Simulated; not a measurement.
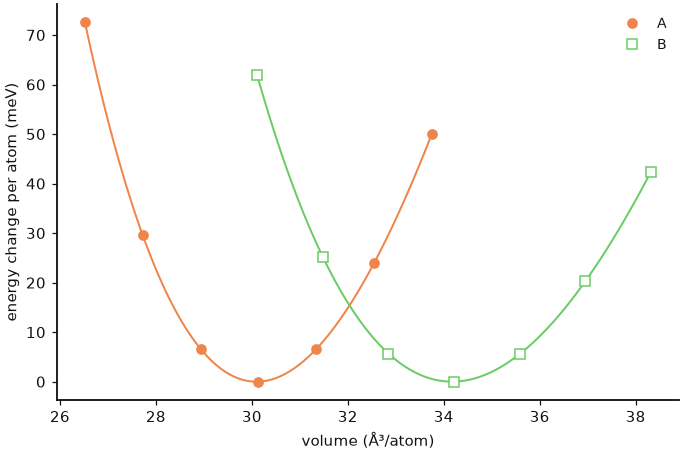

The figure compares two calculations of the energy against volume, each curve from its own zero. The first is for Se, space group Fd-3m (No. 227).

The cell holds 2 atoms.

Method: plane-wave DFT, scalar-relativistic PAW made under PBE with cores redone for the functional, no dispersion; the given relaxed cell is scaled uniformly, energy at zero smearing counts from the unscaled cell, pressure at the given Fermi-Dirac smearing is positive in compression. Level: BLYP, no spin polarisation.

- wave cutoff: 420 eV
- smearing width: 0.1 eV
- k mesh: 10×10×10

In the second, the level changes from BLYP to PBEsol, each curve being scaled from that level's own relaxed cell.

**Which of A and B is the second calculation, and what did the change do?**

A. The equilibrium volume falls from 34.17 to 30.10 Å³/atom (−12 %) and the bulk modulus rises from 32.9 to 44.0 GPa (+34 %).

V0 and the bulk modulus come from third-order Birch–Murnaghan fits.

Wall times with 2 atoms in the input: BLYP equation of state (7 runs), 1.3 to 2.1 s each on 2 threads of Arm Neoverse V2; PBEsol equation of state (7 runs), 1.2 to 2.3 s each on 2 threads of Arm Neoverse V1. Each time covers all that its run computed. The hosts were shared with other jobs. The program was a development build.
